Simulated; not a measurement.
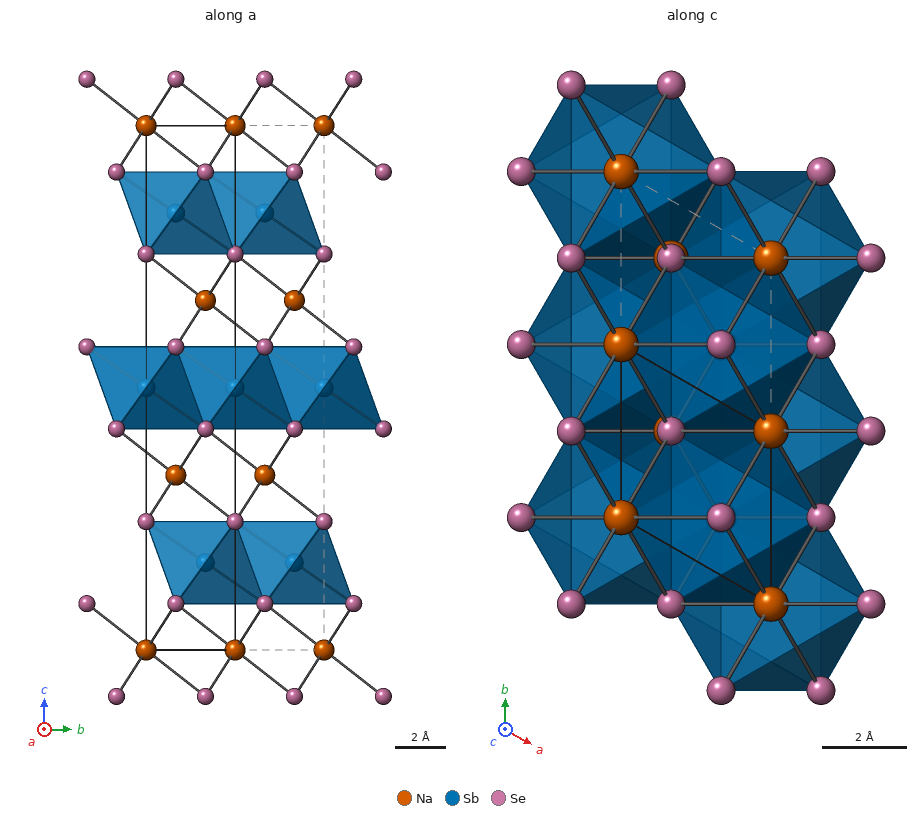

Figure: polyhedral view along the a axis and along the c axis. Solid lines give the conventional unit cell, repeated here 1×2×1 times. Some neighbours outside the box are added.

NaSbSe2, space group R-3m (No. 166), a = 4.12 Å, b = 4.12 Å, c = 21.06 Å, α = 90.00°, β = 90.00°, γ = 120.00°.

Computed with an electronic-structure code, G0W0 on PBE, plane waves, norm-conserving pseudopotentials. Settings: a cutoff energy of 1197 eV, k-points about 0.45 Å⁻¹ apart, no spin polarisation.

Question: Does it come out as a metal, or with a gap?

Answer: A semiconductor with a GW gap of 1.22 eV on the k-mesh; by the Kohn–Sham levels that the GW step starts from, with a gap of 0.72 eV, indirect; the smallest direct gap is 0.92 eV.

Starting structure: a structure type filled with these elements by a generator (whether the compound takes this form wasn't checked). Earlier steps of the study may have refined or changed the cell and positions. An electronic-structure calculation with the program was run on it.

Run time: the run behind this (4 atoms in its input) took 8.6 min on 2 threads of AMD EPYC 9R45 (Zen 5), with a peak memory of 2.4 GiB. Launch command: `dft run input.yaml --threads 2 --pin off --max-ram 3686MiB --backend cpu --events-out ev --progress --plain --runs-dir out`. The host was shared, and the program was a development build.
